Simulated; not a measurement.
Geometry relaxation of Ga4As3P (part 2 of 2)

Ga4As3P (8 atoms in the cell); DFT, PBE, plane waves, PAW, no spin polarisation; cutoff 420 eV, 10×6×6 k-mesh, fixed occupations. The structure was made by a generator, so it may or may not be a known phase.

Geometry of the input (Å; fractional positions):
```
4.0191  0.0000  0.0000
0.0000  4.0192  5.6854
0.0000  -4.0192  5.6854
Ga 0.0000  0.5077  0.9970
Ga 0.5000  0.9953  0.9953
Ga 0.5000  0.5003  0.5003
Ga 0.0000  0.9970  0.5077
P  0.0000  0.8750  0.8750
As 0.5000  0.3748  0.8752
As 0.0000  0.3748  0.3748
As 0.5000  0.8752  0.3748
```

```
basis re-selected at this cell: Δ(F+E_penalty+E_count) = -2.180e-6 eV, ΔP = +0.000 GPa vs the last step (what re-selecting the basis moved, of the pressure what is left beyond the Pulay correction that the steps carried, after the strain that the cell walked since its last selection, with what the two solves' SCF thresholds leave and, on support functions, any second-order correction that the steps lacked; it is no measure of the basis error at this ecutwfc). This SCF's stress stands 8.03e-4 GPa from its target on what of the cell is left free (relax.cell.stress_tol is 1.00e-2 GPa) and its largest allowed force component is 3.98e-4 eV/Å (relax.f_tol is 1.00e-3 eV/Å): within both
SCF converged after 10 iterations
Free energy (F): -30459.080834 eV
Harris-Foulkes:  -30459.080834 eV  (|F-HF|=7.28e-12)
Internal energy: -30459.080834 eV  (E = F + TS)
E sigma→0 (E₀):  -30459.080834 eV
Fermi energy:    7.415702 eV
--- Per-component energies (eV) ---
  E_band       = -1046.164338
  E_kinetic    = 839.782284
  E_local      = -14514.635792  (includes V_loc(G=0)·N_el)
  E_nonlocal   = -278.543091
  E_hartree    = 7197.272485
  E_xc         = -573.728348
  E_vxc        = -528.209192  (∫ρ·V_xc dr)
  E_paw        = -14031.889201  (= ΣΔE_a)
  E_vpaw       = -959.103121  (= ΣTr[D̂ρ^β])
  E_aug_tail   = -0.000413  (compensation charges beyond the density's cutoff)
  E_ewald      = -9097.338757
  E_smearing   = -0.000000  (= −TS)
  E_closure    = -0.000000  (closes the sum)
  Σ components = -30459.080834   (vs F -30459.080834, Δ=0.00e0)
--- Forces (eV/Å), atoms counted from 1 ---
  atom   1  Ga     0.00000000    -0.00014797    -0.00006791
  atom   2  Ga     0.00000000     0.00000000     0.00024095
  atom   3  Ga     0.00000000     0.00000000     0.00018864
  atom   4  Ga     0.00000000     0.00014797    -0.00006791
  atom   5  P      0.00000000     0.00000000    -0.00039776
  atom   6  As    -0.00000000     0.00023952     0.00007564
  atom   7  As     0.00000000     0.00000000    -0.00004704
  atom   8  As    -0.00000000    -0.00023952     0.00007564
  max |Σ_I F_I| component: 2.38e-7 eV/Å
--- Stress (GPa, compression-positive) ---
        0.000251      -0.000000       0.000000
       -0.000000      -0.000376       0.000000
        0.000000       0.000000      -0.000803
  P = ⅓ Tr σ = -0.0003 GPa (-0.003 kbar)
--- Band table (eV; the first three rows and the last of 78) ---
  k-point 0: bands = ["-27.6337", "-27.6332", "-27.6326", "-27.6326", "-27.6300", "-27.6290", "-27.6248", "-27.6244", "-27.6215", "-27.6212", "-27.6012", "-27.5993", "-27.5968", "-27.5917", "-27.5893", "-7.4175", "-7.3946", "-7.3474", "-7.3464", "-7.3096", "-7.3007", "-7.2986", "-7.2935", "-7.2645", "-7.2643", "-7.2590", "-7.2246", "-7.2171", "-7.2160", "-7.2128", "-7.2064", "-7.1912", "-7.1729", "-7.1350", "-7.1269", "-4.9994", "-3.3648", "-3.2228", "-2.5522", "0.7572", "0.9079", "1.0351", "4.8095", "4.8256", "6.1419", "6.2512", "6.2978", "6.4466", "7.3850", "7.3956", "7.4157", "7.8587", "8.3994", "8.4102", "8.9623", "9.0943", "11.1128", "11.1419", "11.1453", "11.9363", "11.9742", "12.0802"]
  k-point 1: bands = ["-27.6336", "-27.6333", "-27.6326", "-27.6326", "-27.6299", "-27.6291", "-27.6247", "-27.6244", "-27.6215", "-27.6212", "-27.6012", "-27.5993", "-27.5968", "-27.5917", "-27.5893", "-7.4159", "-7.3936", "-7.3459", "-7.3456", "-7.3098", "-7.3018", "-7.2980", "-7.2926", "-7.2666", "-7.2645", "-7.2594", "-7.2240", "-7.2169", "-7.2165", "-7.2135", "-7.2071", "-7.1927", "-7.1735", "-7.1352", "-7.1270", "-4.9210", "-3.4961", "-3.2422", "-2.6257", "0.8849", "1.0317", "1.3207", "4.6043", "4.8796", "5.7108", "6.0770", "6.2294", "6.3226", "6.4278", "7.2894", "7.3117", "8.4292", "8.6952", "8.9970", "9.0894", "9.5564", "11.2705", "11.2714", "11.3034", "11.8191", "12.0449", "12.0985"]
  k-point 2: bands = ["-27.6336", "-27.6333", "-27.6326", "-27.6326", "-27.6298", "-27.6293", "-27.6247", "-27.6245", "-27.6214", "-27.6213", "-27.6012", "-27.5993", "-27.5968", "-27.5917", "-27.5893", "-7.4126", "-7.3916", "-7.3450", "-7.3423", "-7.3101", "-7.3028", "-7.2966", "-7.2915", "-7.2716", "-7.2651", "-7.2597", "-7.2227", "-7.2192", "-7.2147", "-7.2144", "-7.2088", "-7.1961", "-7.1748", "-7.1357", "-7.1274", "-4.6932", "-3.8898", "-3.1671", "-2.7936", "1.1353", "1.2242", "2.1827", "4.2560", "4.7280", "4.9230", "5.0766", "5.8139", "6.4556", "6.5159", "7.0569", "7.0727", "8.5832", "9.0165", "9.3020", "9.7276", "10.7023", "11.6191", "11.6604", "11.7671", "12.0601", "12.0931", "12.1134"]
  k-point 77: bands = ["-27.6334", "-27.6330", "-27.6330", "-27.6329", "-27.6294", "-27.6283", "-27.6243", "-27.6240", "-27.6218", "-27.6215", "-27.6004", "-27.5993", "-27.5972", "-27.5920", "-27.5887", "-7.4187", "-7.4115", "-7.3751", "-7.3362", "-7.3160", "-7.3084", "-7.2973", "-7.2883", "-7.2780", "-7.2591", "-7.2402", "-7.2269", "-7.2171", "-7.2168", "-7.2089", "-7.1974", "-7.1821", "-7.1773", "-7.1359", "-7.1266", "-3.3639", "-3.2377", "-2.6583", "-2.4537", "0.7363", "0.7658", "0.9435", "1.0269", "4.7556", "4.8201", "4.8341", "4.9005", "6.1658", "6.3093", "6.3142", "6.4445", "8.3724", "8.4174", "8.8294", "9.0901", "9.0928", "9.1131", "11.9087", "11.9912", "12.0655", "12.1392", "15.0590"]
--- Relaxed structure (3 steps of the walk, 3 accepted, 1 SCFs on fresh bases) ---
  F+E_penalty+E_count = -30459.08083363 eV   max|allowed force component| = 3.978e-4 eV/Å   (the final SCF, on the basis selected at the relaxed cell)
  cell:  # Å, volume = 183.6913 Å³
    - [4.018876719672386, -1.3072378224243872e-32, -3.268094556060968e-33]
    - [-1.7695643314645295e-32, 4.019722806656643, 5.6853575338144235]
    - [8.449535967032265e-33, -4.019722806656643, 5.6853575338144235]
  atoms:
    - { symbol: Ga, position: [1.4375827490865545e-34, 0.5076043755067362, 0.9969995804441759] }
    - { symbol: Ga, position: [0.5, 0.9952405122200908, 0.9952405122200908] }
    - { symbol: Ga, position: [0.5, 0.5002591495913911, 0.5002591495913911] }
    - { symbol: Ga, position: [1.4375827490865545e-34, 0.9969995804441759, 0.5076043755067362] }
    - { symbol: P, position: [-4.791942496955193e-35, 0.8750224347355419, 0.8750224347355419] }
    - { symbol: As, position: [0.5, 0.3748491258199145, 0.8752287950662883] }
    - { symbol: As, position: [-4.791942496955176e-35, 0.3747970266158604, 0.3747970266158604] }
    - { symbol: As, position: [0.5, 0.8752287950662883, 0.3748491258199145] }
```

**Trajectory as extended XYZ (Å, eV, eV/Å), 4 frames, from step=1 to step=4**
```
8
Lattice="4.0191 0.0000 0.0000 0.0000 4.0192 5.6854 0.0000 -4.0192 5.6854" Properties=species:S:1:pos:R:3:forces:R:3 step=1 energy=-30459.08083 pressure_GPa=0.00
Ga    0.0000   -1.9667    8.5546    0.0000  -0.0026  -0.0052
Ga    2.0095    0.0000   11.3170    0.0000   0.0000  -0.0039
Ga    2.0095    0.0000    5.6884    0.0000   0.0000  -0.0034
Ga    0.0000    1.9667    8.5546    0.0000   0.0026  -0.0052
P     0.0000    0.0000    9.9494    0.0000   0.0000   0.0066
As    2.0095   -2.0111    7.1071    0.0000   0.0003   0.0041
As    0.0000    0.0000    4.2616    0.0000   0.0000   0.0030
As    2.0095    2.0111    7.1071    0.0000  -0.0003   0.0041
8
Lattice="4.0190 0.0000 0.0000 0.0000 4.0196 5.6852 0.0000 -4.0196 5.6852" Properties=species:S:1:pos:R:3:forces:R:3 step=2 energy=-30459.08083 pressure_GPa=0.00
Ga    0.0000   -1.9671    8.5540    0.0000  -0.0008  -0.0015
Ga    2.0095    0.0000   11.3164    0.0000   0.0000  -0.0020
Ga    2.0095    0.0000    5.6881    0.0000   0.0000  -0.0009
Ga    0.0000    1.9671    8.5540    0.0000   0.0008  -0.0015
P     0.0000    0.0000    9.9491    0.0000   0.0000   0.0030
As    2.0095   -2.0113    7.1069    0.0000  -0.0001   0.0011
As    0.0000    0.0000    4.2615    0.0000   0.0000   0.0008
As    2.0095    2.0113    7.1069    0.0000   0.0001   0.0011
8
Lattice="4.0189 0.0000 0.0000 0.0000 4.0197 5.6854 0.0000 -4.0197 5.6854" Properties=species:S:1:pos:R:3:forces:R:3 step=3 energy=-30459.08083 pressure_GPa=-0.00
Ga    0.0000   -1.9672    8.5542    0.0000  -0.0001  -0.0001
Ga    2.0094    0.0000   11.3166    0.0000   0.0000   0.0002
Ga    2.0094    0.0000    5.6883    0.0000   0.0000   0.0002
Ga    0.0000    1.9672    8.5542    0.0000   0.0001  -0.0001
P     0.0000    0.0000    9.9496    0.0000   0.0000  -0.0004
As    2.0094   -2.0114    7.1071    0.0000   0.0002   0.0001
As    0.0000    0.0000    4.2617    0.0000   0.0000   0.0000
As    2.0094    2.0114    7.1071    0.0000  -0.0002   0.0001
8
Lattice="4.0189 0.0000 0.0000 0.0000 4.0197 5.6854 0.0000 -4.0197 5.6854" Properties=species:S:1:pos:R:3:forces:R:3 step=4 energy=-30459.08083 pressure_GPa=-0.00
Ga    0.0000   -1.9672    8.5542    0.0000  -0.0001  -0.0001
Ga    2.0094    0.0000   11.3166    0.0000   0.0000   0.0002
Ga    2.0094    0.0000    5.6883    0.0000   0.0000   0.0002
Ga    0.0000    1.9672    8.5542    0.0000   0.0001  -0.0001
P     0.0000    0.0000    9.9496    0.0000   0.0000  -0.0004
As    2.0094   -2.0114    7.1071    0.0000   0.0002   0.0001
As    0.0000    0.0000    4.2617    0.0000   0.0000   0.0000
As    2.0094    2.0114    7.1071    0.0000  -0.0002   0.0001
```

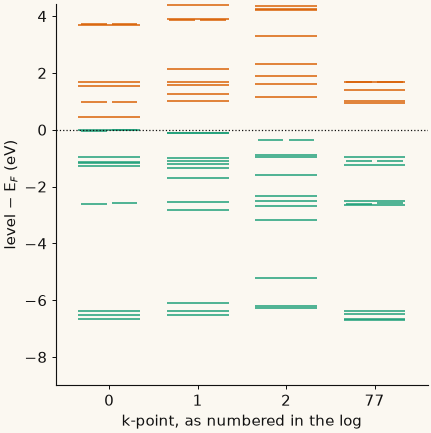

Kohn–Sham levels near the Fermi level (dotted) at the few k-points that the log prints; levels within 0.02 eV of each other stand side by side. Among these points the highest filled and lowest empty levels are 0.44 eV apart, which is the gap on the mesh.

**Results in brief**

```json
{"quantity": "outcome", "value": "converged"}
{"quantity": "space group (tolerance 0.01 Å)", "value": "Amm2 (38)"}
{"quantity": "electrons treated", "value": "102"}
{"quantity": "free energy", "value": "−30459.0808 eV"}
{"quantity": "Fermi energy", "value": "7.416 eV"}
{"quantity": "gap on the k-point mesh", "value": "0.44 eV"}
{"quantity": "pressure", "value": "0.00 GPa"}
{"quantity": "final volume", "value": "183.69 Å³"}
{"quantity": "largest force (length of the vector) at the end", "value": "under 0.001 eV/Å"}
{"quantity": "final cell", "value": "a = 4.019 Å, b = 6.963 Å, c = 6.963 Å, α = 70.52°, β = 90.00°, γ = 90.00°"}
{"quantity": "wall time", "value": "3.7 min (CPU time 15 min)"}
{"quantity": "peak memory", "value": "0.91 GiB"}
```

Settings noted for this run: scf.eigensolver.kind set to davidson; accuracy set to medium; basis.ecutwfc removed.

Hardware: 4 threads of Arm Neoverse V1. The host was shared with other jobs. The program was a development build.
